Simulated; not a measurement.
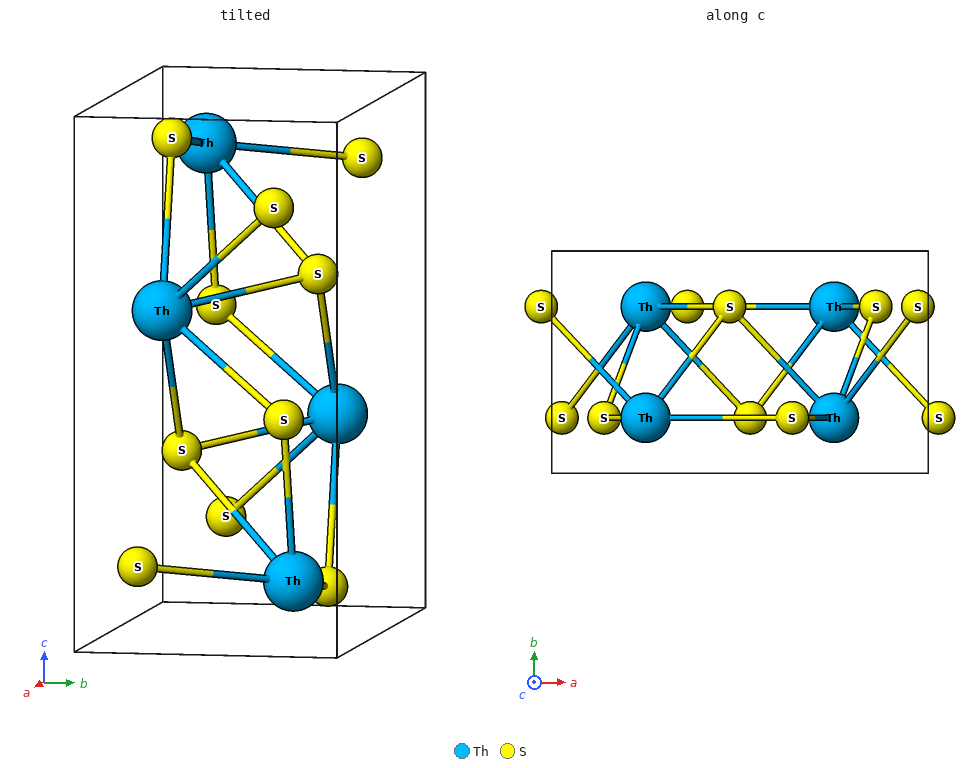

We look at a ball-and-stick model of the crystal slightly off an axis and along the c axis. The conventional unit cell is drawn as a box.

ThS₂, space group Pnma (No. 62), a = 7.28 Å, b = 4.30 Å, c = 8.65 Å, α = 90.00°, β = 90.00°, γ = 90.00°.

Results below were computed with DFT PBE, scalar-relativistic, plane waves, PAW; the settings were a 420 eV plane-wave basis, a 4×6×4 grid in reciprocal space, Gaussian smearing of 0.05 eV, no spin polarisation.

Metal or not?

Answer. A semiconductor at this level, with a gap of 1.04 eV on the k-mesh (the true edges may lie between mesh points, so the gap can be somewhat smaller).

The initial geometry was a structure type known for this compound. The atoms were relaxed in a fixed cell with DFT PBE, scalar-relativistic, plane waves, PAW.

Time and hardware: the PBE elastic-constant run behind this (12 atoms in its input) needed 7.1 min of wall time on 8 threads (processor not recorded). The program was a development build.
